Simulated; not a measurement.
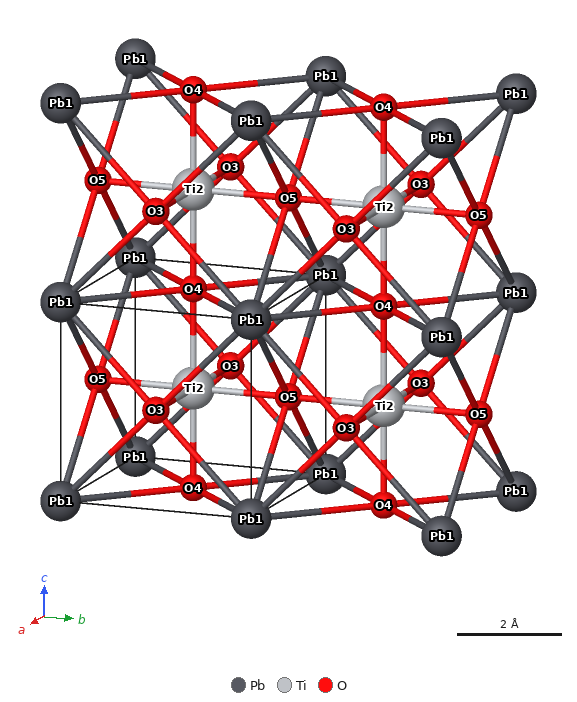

*The structure as given in the input (ball-and-stick view of the cell of the calculation, repeated 1 × 2 × 2, seen slightly off an axis; atoms are numbered from 1 in the order of the input).*

TiPbO3: geometry relaxation

TiPbO3 (Pm-3m, 5 atoms in the cell), computed with DFT PBE, scalar-relativistic, plane waves, PAW, no spin polarisation.

The structure was built on a prototype by a generator; it need not be a known phase. Figures and captions count atoms from 1; the log counts them from 0 in places.

The program's output
```
Engine: dft, aarch64-unknown-linux-gnu
Pseudopotentials: kind: paw
Pseudopotential: Pb, paw, valence charge 14, recommended cutoff 420 eV (normal), Pb.paw
Pseudopotential: Ti, paw, valence charge 12, recommended cutoff 420 eV (normal), Ti.paw
Pseudopotential: O, paw, valence charge 6, recommended cutoff 420 eV (normal), O.paw
Functional definition: PBE
  parameter kappa = 0.804
  parameter beta = 0.06672455060314922
  exchange = pbe_x(kappa = kappa, mu = beta*pi^2/3)
  correlation = pbe_c(beta = beta)
Crystal: 5 atoms, lattice volume = 62.448 Å³
Basis set: ecut = 420 eV, 1213 PW (Γ), exchange–correlation on 54×54×54 points (8 copies of the dense FFT grid, shifted against one another)
Bands: 27, of which v1, the nominal top of the filled ones, is band 22 counted from 1 (21 counted from 0)
Symmetry: 48 space group operations
Space group: Pm-3m (ITA 221), of the structure as read, at distance tolerance 4.0e-5 Å
k-points: 35 of 512
Non-local potential: Pb, projectors of the file, l = 0: 2, l = 1: 2, l = 2: 2, l = 3: 2
Non-local potential: Ti, projectors of the file, l = 0: 3, l = 1: 2, l = 2: 3, l = 3: 1
Non-local potential: O, projectors of the file, l = 0: 2, l = 1: 2, l = 2: 1
PAW form: soft (Blöchl's): semilocal exchange-correlation on the pseudo side does not see the compensation charge
PAW one-centre angular grid: Pb, 590 points (default); XC on 64 Gauss nodes
PAW one-centre angular grid: Ti, 590 points (default); XC on 64 Gauss nodes
PAW one-centre angular grid: O, 110 points (default); XC on 64 Gauss nodes
Initial density: superposition of atomic densities (neutral atoms: chi_scale 0, normalization atom), corrected by the library's trained network
Initial wavefunctions: pseudopotential atomic-orbital guess
Functional: x = pbe(κ = 0.804, μ = 0.2195149727645171), c = pbe(β = 0.06672455060314922)
SCF iter   1: F=—  HF=-16112.338186 eV  |F-HF|=—  |Δ(HF+E_count)|=         —  Δρ=1.35e-3  dr2=1.51e-3  ethr=1.77e-3  ⟨swp⟩=6.7  Hψ=4480  notcnv=0
preconditioner: auto → Resta (q_TF=auto, 2.574 Å⁻¹)  ε∞=6.2  [insulator: Δε(μ)=1.624 eV  Ē_g=12.380 eV  σ=0.020 eV  W_gap=1.00  n_scr=18 (ndim 8)  ℏωp=28.2 eV  f_vac=0.000  D(μ)=0.00/eV (n_scr^D=0)  ε∞_Penn≈6.2]
SCF iter   2: F=—  HF=-16112.338263 eV  |F-HF|=—  |Δ(HF+E_count)|=   7.73e-5  Δρ=6.90e-4  dr2=4.80e-4  ethr=3.43e-6  ⟨swp⟩=2.0  Hψ=1441  notcnv=0  defer=19
SCF iter   3: F=—  HF=-16112.338297 eV  |F-HF|=—  |Δ(HF+E_count)|=   3.43e-5  Δρ=1.77e-4  dr2=2.43e-5  ethr=1.09e-6  ⟨swp⟩=2.0  Hψ=1205  notcnv=0  defer=20
SCF iter   4: F=—  HF=-16112.337586 eV  |F-HF|=—  |Δ(HF+E_count)|=   7.11e-4  Δρ=4.41e-5  dr2=1.20e-6  ethr=5.52e-8  ⟨swp⟩=2.4  Hψ=1644  notcnv=0  defer=20
iter 5 did not close the SCF: its close was put off for the readings that it lacked (scf_convergence_deferred on its scf_iter line)
SCF iter   5: F=-16112.337586 eV  HF=-16112.337586 eV  |F-HF|=6.51e-8  |Δ(HF+E_count)|=   6.78e-8  Δρ=1.20e-5  dr2=4.69e-8  ethr=2.72e-9  ⟨swp⟩=2.0  Hψ=1244  notcnv=0  defer=20
SCF iter   6: F=-16112.337586 eV  HF=-16112.337586 eV  |F-HF|=1.86e-10  |Δ(HF+E_count)|=   7.37e-8  Δρ=2.97e-6  dr2=4.13e-9  ethr=1.06e-10  ⟨swp⟩=5.7  Hψ=3831  notcnv=0
SCF 1 converged in 6 iterations: F = -16112.337586 eV  dr2 = 4.13e-9
  greatest PAW one-centre occupation: 0.999 electrons in one spin orbital (limit 2), on the Ti atom at site 1 (counted from 0), in its partial waves of l = 0
relax step   1: F+E_penalty+E_count = -16112.33758615 eV  Δ(F+E_penalty+E_count) = +0.000e0 eV  max|allowed force component| = 5.717e-29 eV/Å  Δτ_max = 0.0000 Å  P = -0.120 GPa  Ω = 62.448 Å³  (6 SCF iters, dr2 threshold 1.00e-7 eV, accepted)
Crystal: 5 atoms, lattice volume = 62.405 Å³
Initial density: handed on by an earlier stage of this run
Initial wavefunctions: those handed on with the density
iter 1 solved again at ethr=1.55e-8 eV; its pass at ethr=3.10e-3 eV (dr2=6.82e-6 eV) is discarded
SCF iter   1: F=—  HF=-16112.338461 eV  |F-HF|=—  |Δ(HF+E_count)|=         —  Δρ=1.11e-4  dr2=6.22e-6  ethr=1.55e-8  ⟨swp⟩=2.0  Hψ=5637  notcnv=0
preconditioner: auto → Resta (q_TF=auto, 2.574 Å⁻¹)  ε∞=6.2  [insulator: Δε(μ)=1.655 eV  Ē_g=12.408 eV  σ=0.020 eV  W_gap=1.00  n_scr=18 (ndim 8)  ℏωp=28.2 eV  f_vac=0.000  D(μ)=0.00/eV (n_scr^D=0)  ε∞_Penn≈6.2]
SCF iter   2: F=—  HF=-16112.337757 eV  |F-HF|=—  |Δ(HF+E_count)|=   7.04e-4  Δρ=2.83e-5  dr2=6.79e-7  ethr=1.41e-8  ⟨swp⟩=2.0  Hψ=1715  notcnv=0
SCF iter   3: F=—  HF=-16112.337757 eV  |F-HF|=—  |Δ(HF+E_count)|=   7.68e-8  Δρ=1.34e-5  dr2=1.53e-7  ethr=1.54e-9  ⟨swp⟩=2.5  Hψ=1413  notcnv=0
iter 4 did not close the SCF: its close was put off for the readings that it lacked (scf_convergence_deferred on its scf_iter line)
SCF iter   4: F=-16112.337757 eV  HF=-16112.337757 eV  |F-HF|=5.86e-10  |Δ(HF+E_count)|=   3.06e-9  Δρ=2.44e-6  dr2=4.65e-9  ethr=3.49e-10  ⟨swp⟩=2.6  Hψ=1457  notcnv=0
iter 5 did not close the SCF: its close was put off for the readings that it lacked (scf_convergence_deferred on its scf_iter line)
SCF iter   5: F=-16112.337757 eV  HF=-16112.337757 eV  |F-HF|=1.98e-10  |Δ(HF+E_count)|=   1.69e-9  Δρ=7.02e-7  dr2=2.62e-10  ethr=1.06e-11  ⟨swp⟩=2.0  Hψ=1295  notcnv=0
SCF iter   6: F=-16112.337757 eV  HF=-16112.337757 eV  |F-HF|=3.64e-12  |Δ(HF+E_count)|=  2.42e-10  Δρ=1.49e-7  dr2=1.07e-11  ethr=1.00e-12  ⟨swp⟩=1.3  Hψ=2328  notcnv=0
SCF 2 converged in 6 iterations: F = -16112.337757 eV  dr2 = 1.07e-11
relax step   2: F+E_penalty+E_count = -16112.33775707 eV  Δ(F+E_penalty+E_count) = -1.709e-4 eV  max|allowed force component| = 5.338e-30 eV/Å  Δτ_max = 0.0000 Å  P = +0.003 GPa  Ω = 62.405 Å³  energy of the carried Pulay correction = +1.552e-4 eV  (6 SCF iters, dr2 threshold 3.61e-8 eV, accepted)
Initial wavefunctions: pseudopotential atomic-orbital guess (no wavefunctions were taken with the density)
iter 1 solved again at ethr=1.25e-8 eV; its pass at ethr=3.10e-3 eV (dr2=5.49e-6 eV) is discarded
SCF iter   1: F=—  HF=-16112.338460 eV  |F-HF|=—  |Δ(HF+E_count)|=         —  Δρ=2.93e-5  dr2=3.00e-7  ethr=1.25e-8  ⟨swp⟩=3.8  Hψ=7094  notcnv=0
preconditioner: auto → Resta (q_TF=auto, 2.574 Å⁻¹)  ε∞=6.2  [insulator: Δε(μ)=1.655 eV  Ē_g=12.409 eV  σ=0.020 eV  W_gap=1.00  n_scr=18 (ndim 8)  ℏωp=28.2 eV  f_vac=0.000  D(μ)=0.00/eV (n_scr^D=0)  ε∞_Penn≈6.2]
SCF iter   2: F=—  HF=-16112.337757 eV  |F-HF|=—  |Δ(HF+E_count)|=   7.03e-4  Δρ=1.40e-5  dr2=7.31e-8  ethr=6.82e-10  ⟨swp⟩=2.9  Hψ=1797  notcnv=0
SCF iter   3: F=—  HF=-16112.337757 eV  |F-HF|=—  |Δ(HF+E_count)|=  3.42e-10  Δρ=9.14e-6  dr2=2.95e-8  ethr=1.66e-10  ⟨swp⟩=1.0  Hψ=945  notcnv=0
SCF iter   4: F=—  HF=-16112.337757 eV  |F-HF|=—  |Δ(HF+E_count)|=   1.08e-9  Δρ=5.76e-6  dr2=1.17e-8  ethr=6.71e-11  ⟨swp⟩=1.0  Hψ=945  notcnv=0
SCF iter   5: F=—  HF=-16112.337757 eV  |F-HF|=—  |Δ(HF+E_count)|=  3.86e-10  Δρ=4.56e-6  dr2=7.37e-9  ethr=2.65e-11  ⟨swp⟩=1.0  Hψ=945  notcnv=0
SCF iter   6: F=—  HF=-16112.337757 eV  |F-HF|=—  |Δ(HF+E_count)|=  2.75e-10  Δρ=3.39e-6  dr2=4.06e-9  ethr=1.67e-11  ⟨swp⟩=1.0  Hψ=945  notcnv=0
SCF iter   7: F=—  HF=-16112.337757 eV  |F-HF|=—  |Δ(HF+E_count)|=  2.58e-10  Δρ=1.84e-6  dr2=1.20e-9  ethr=9.22e-12  ⟨swp⟩=1.0  Hψ=945  notcnv=0
SCF iter   8: F=—  HF=-16112.337757 eV  |F-HF|=—  |Δ(HF+E_count)|=  8.37e-11  Δρ=1.03e-6  dr2=3.84e-10  ethr=2.73e-12  ⟨swp⟩=1.0  Hψ=945  notcnv=0
SCF iter   9: F=—  HF=-16112.337757 eV  |F-HF|=—  |Δ(HF+E_count)|=  3.64e-12  Δρ=1.03e-6  dr2=3.87e-10  ethr=1.00e-12  ⟨swp⟩=1.0  Hψ=945  notcnv=0
SCF iter  10: F=-16112.337757 eV  HF=-16112.337757 eV  |F-HF|=7.28e-12  |Δ(HF+E_count)|=  2.91e-11  Δρ=8.10e-8  dr2=3.14e-12  ethr=1.00e-12  ⟨swp⟩=3.5  Hψ=3546  notcnv=0
SCF 3 converged in 10 iterations: F = -16112.337757 eV  dr2 = 3.14e-12
relax step   3: F+E_penalty+E_count = -16112.33775707 eV  Δ(F+E_penalty+E_count) = +0.000e0 eV  max|allowed force component| = 3.800e-30 eV/Å  Δτ_max = 0.0000 Å  P = -0.001 GPa  Ω = 62.405 Å³  stress off target by 1.47e-3 GPa  SCF on the basis re-selected at this cell (its energy is not comparable with the rows above)  (10 SCF iters)
```

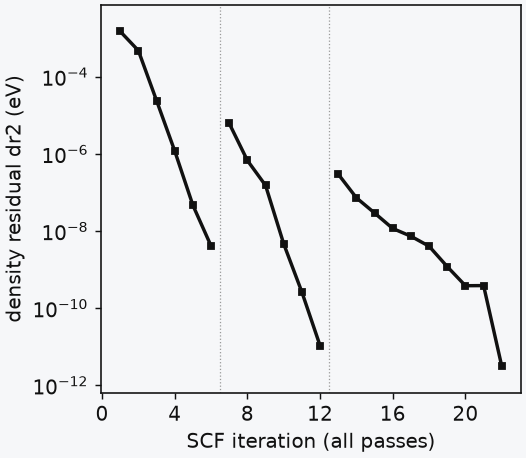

*Convergence of the self-consistent field: density residual dr2 against the SCF iteration. The dotted lines part the SCF passes of the relaxation: geometry steps, rejected trials and re-solves on a re-selected basis.*

The passes take 6, 6 and 10 iterations.

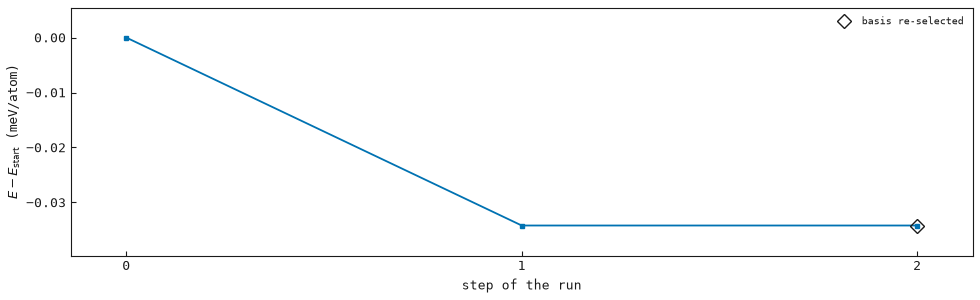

*Progress of the relaxation, step by step (the first geometry is step 0 here and step 1 in the log).*

The atoms keep their places relative to the cell (all moves are under 0.005 Å). Cell: a = b = c 3.967 → 3.966 Å (0.0 %). Volume −0.1 %. The space group stays Pm-3m (No. 221). Over 1 geometry step the energy falls by next to nothing (0.0 meV per atom). All forces vanish by symmetry, so only the cell relaxes. Pressure: −0.12 GPa at the start and 0.00 GPa at the end. A last SCF at the same geometry on a re-selected plane-wave basis shifts the energy by next to nothing (0.0 meV per atom).

```
basis re-selected at this cell: Δ(F+E_penalty+E_count) = +0.000e0 eV, ΔP = -0.004 GPa vs the last step (what re-selecting the basis moved, of the pressure what is left beyond the Pulay correction that the steps carried, after the strain that the cell walked since its last selection, with what the two solves' SCF thresholds leave and, on support functions, any second-order correction that the steps lacked; it is no measure of the basis error at this ecutwfc). This SCF's stress stands 1.47e-3 GPa from its target on what of the cell is left free (relax.cell.stress_tol is 5.00e-2 GPa) and its largest allowed force component is 3.80e-30 eV/Å (relax.f_tol is 5.00e-3 eV/Å): within both
SCF converged after 10 iterations
Free energy (F): -16112.337757 eV
Harris-Foulkes:  -16112.337757 eV  (|F-HF|=7.28e-12)
Internal energy: -16112.337757 eV  (E = F + TS)
E sigma→0 (E₀):  -16112.337757 eV
Fermi energy:    11.318321 eV
--- Per-component energies (eV) ---
  E_band       = -166.775984
  E_kinetic    = 1082.707014
  E_local      = -2587.309218  (includes V_loc(G=0)·N_el)
  E_nonlocal   = 496.325669
  E_hartree    = 991.040266
  E_xc         = -542.438251
  E_vxc        = -540.289463  (∫ρ·V_xc dr)
  E_paw        = -11919.777709  (= ΣΔE_a)
  E_vpaw       = -600.298040  (= ΣTr[D̂ρ^β])
  E_aug_tail   = 0.007506  (compensation charges beyond the density's cutoff)
  E_ewald      = -3632.893033
  E_smearing   = -0.000000  (= −TS)
  E_closure    = -0.000000  (closes the sum)
  Σ components = -16112.337757   (vs F -16112.337757, Δ=0.00e0)
--- Forces (eV/Å), atoms counted from 1 ---
  atom   1  Pb     0.00000000     0.00000000    -0.00000000
  atom   2  Ti     0.00000000     0.00000000     0.00000000
  atom   3  O      0.00000000     0.00000000     0.00000000
  atom   4  O     -0.00000000    -0.00000000     0.00000000
  atom   5  O      0.00000000     0.00000000     0.00000000
  max |Σ_I F_I| component: 7.30e-30 eV/Å
--- Stress (GPa, compression-positive) ---
       -0.001469      -0.000000       0.000000
       -0.000000      -0.001469      -0.000000
        0.000000      -0.000000      -0.001469
  P = ⅓ Tr σ = -0.0015 GPa (-0.015 kbar)
--- Band table (eV; the first three rows and the last of 35) ---
  k-point 0: bands = ["-46.3890", "-22.6168", "-22.6168", "-22.6168", "-7.3664", "-6.3146", "-6.3146", "-5.0947", "-5.0947", "-5.0947", "-4.9542", "-4.9542", "4.5669", "6.7089", "6.7089", "6.7089", "9.0653", "9.0653", "9.0653", "9.5420", "9.5420", "9.5420", "12.1460", "12.1460", "12.1460", "14.2219", "14.2219"]
  k-point 1: bands = ["-46.3889", "-22.6252", "-22.6165", "-22.6165", "-7.2967", "-6.2889", "-6.2888", "-5.1006", "-5.1006", "-5.0942", "-4.9836", "-4.9508", "4.2813", "6.7704", "6.7704", "6.9081", "8.9150", "8.9150", "9.0297", "9.2704", "9.4850", "9.4850", "12.1469", "12.4326", "12.4326", "14.2225", "14.6677"]
  k-point 2: bands = ["-46.3885", "-22.6454", "-22.6157", "-22.6157", "-7.1219", "-6.2273", "-6.2215", "-5.1149", "-5.1149", "-5.0930", "-5.0598", "-4.9434", "3.7928", "6.7953", "6.9428", "6.9428", "8.4989", "8.4989", "8.9473", "9.3023", "9.4867", "9.4867", "12.1492", "13.0282", "13.0282", "14.2236", "15.2313"]
  k-point 34: bands = ["-46.3861", "-22.6684", "-22.6684", "-22.6684", "-6.2036", "-6.2036", "-6.2036", "-5.0526", "-5.0526", "-4.7007", "-4.7007", "-4.7007", "4.8127", "5.2154", "5.2154", "5.2154", "5.6623", "6.1896", "6.1896", "10.1577", "10.1577", "10.1577", "14.0906", "14.0906", "14.0906", "17.1365", "17.1365"]
--- Relaxed structure (2 steps of the walk, 2 accepted, 1 SCFs on fresh bases) ---
  F+E_penalty+E_count = -16112.33775707 eV   max|allowed force component| = 3.800e-30 eV/Å   (the final SCF, on the basis selected at the relaxed cell)
  cell:  # Å, volume = 62.4052 Å³
    - [3.966495794341416, 5.9871845601881835e-36, -8.024708101613482e-36]
    - [5.9871845601881835e-36, 3.966495794341416, 0.0]
    - [-8.024708101613482e-36, 0.0, 3.966495794341416]
  atoms:
    - { symbol: Pb, position: [-1.3589752506681425e-37, -9.876273624041733e-39, 1.4221834018620095e-38] }
    - { symbol: Ti, position: [0.5, 0.5, 0.5] }
    - { symbol: O, position: [-9.481222679080138e-39, 0.5, 0.5] }
    - { symbol: O, position: [0.5, 0.5, -1.5802037798467454e-39] }
    - { symbol: O, position: [0.5, -1.9752547248084317e-39, 0.5] }
```

Trajectory as extended XYZ (Å, eV, eV/Å), 3 frames, from step=1 to step=3
```
5
Lattice="3.9674 0.0000 0.0000 0.0000 3.9674 0.0000 0.0000 0.0000 3.9674" Properties=species:S:1:pos:R:3:forces:R:3 step=1 energy=-16112.33759 pressure_GPa=-0.12
Pb    0.0000    0.0000    0.0000    0.0000   0.0000   0.0000
Ti    1.9837    1.9837    1.9837    0.0000   0.0000   0.0000
O     0.0000    1.9837    1.9837    0.0000   0.0000   0.0000
O     1.9837    1.9837    0.0000    0.0000   0.0000   0.0000
O     1.9837    0.0000    1.9837    0.0000   0.0000   0.0000
5
Lattice="3.9665 0.0000 0.0000 0.0000 3.9665 0.0000 0.0000 0.0000 3.9665" Properties=species:S:1:pos:R:3:forces:R:3 step=2 energy=-16112.33776 pressure_GPa=0.00
Pb    0.0000    0.0000    0.0000    0.0000   0.0000   0.0000
Ti    1.9832    1.9832    1.9832    0.0000   0.0000   0.0000
O     0.0000    1.9832    1.9832    0.0000   0.0000   0.0000
O     1.9832    1.9832    0.0000    0.0000   0.0000   0.0000
O     1.9832    0.0000    1.9832    0.0000   0.0000   0.0000
5
Lattice="3.9665 0.0000 0.0000 0.0000 3.9665 0.0000 0.0000 0.0000 3.9665" Properties=species:S:1:pos:R:3:forces:R:3 step=3 energy=-16112.33776 pressure_GPa=-0.00
Pb    0.0000    0.0000    0.0000    0.0000   0.0000   0.0000
Ti    1.9832    1.9832    1.9832    0.0000   0.0000   0.0000
O     0.0000    1.9832    1.9832    0.0000   0.0000   0.0000
O     1.9832    1.9832    0.0000    0.0000   0.0000   0.0000
O     1.9832    0.0000    1.9832    0.0000   0.0000   0.0000
```

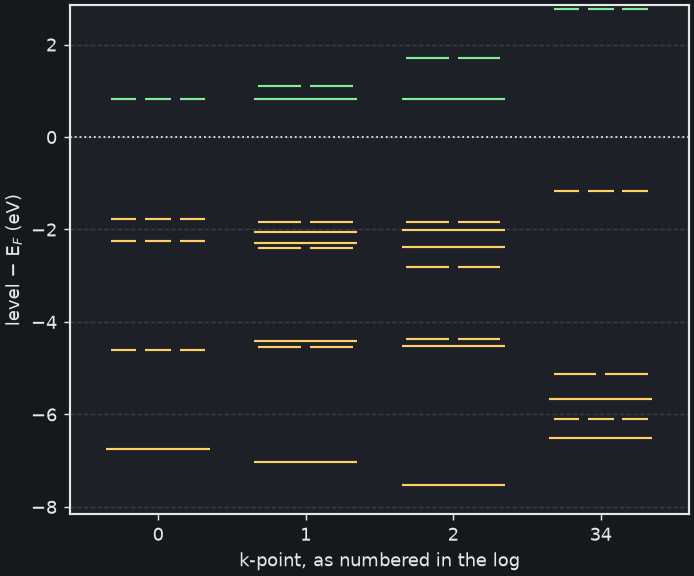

*Kohn–Sham levels near the Fermi level (dotted) at the few k-points that the log prints; levels within 0.02 eV of each other stand side by side.*

Among these points the highest filled and lowest empty levels are 1.99 eV apart; the gap on the full mesh, 1.66 eV, has an edge at a point that isn't printed.

This output came from the following input.

Input
```yaml
crystal:
  lattice:
    - [3.9674017265, 0.0, 0.0]
    - [0.0, 3.9674017265, 0.0]
    - [0.0, 0.0, 3.9674017265]
  atoms:
    - { symbol: Pb, position: [0.0, 0.0, 0.0] }
    - { symbol: Ti, position: [0.5, 0.5, 0.5] }
    - { symbol: O, position: [0.0, 0.5, 0.5] }
    - { symbol: O, position: [0.5, 0.5, 0.0] }
    - { symbol: O, position: [0.5, 0.0, 0.5] }
basis:
  ecutwfc: 420
kpoints:
  mp_grid: { grid: [8, 8, 8] }
hamiltonian:
  xc: pbe
scf:
  occupations: { method: gaussian, width: 0.02 }
output:
  forces: true
  stress: true
  eigenvalues: true
relax:
  adjacent_minimum: "off"
  f_tol: 0.005
  max_steps: 80
  cell: { stress_tol: 0.05 }
```

Run as:
```bash
dft run input.yaml --threads 4 --pin off --max-ram 9216MiB --backend cpu --events-out ev --progress --plain --runs-dir out
```

Key numbers

- outcome: converged
- space group (tolerance 0.01 Å): Pm-3m (221)
- electrons treated: 44
- free energy: −16112.3378 eV
- Fermi energy: 11.318 eV
- gap on the k-point mesh: 1.66 eV
- pressure: 0.00 GPa
- final volume: 62.41 Å³
- largest force (length of the vector) at the end: under 0.001 eV/Å
- final cell: a = 3.966 Å, b = 3.966 Å, c = 3.966 Å, α = 90.00°, β = 90.00°, γ = 90.00°
- hardware: 4 threads of Arm Neoverse V2, 24 GiB of memory available, shared host
- wall time: 3.2 s (CPU time 12 s)
- peak memory: 0.41 GiB

Notes

Spin–orbit coupling is left out, which matters for Pb.
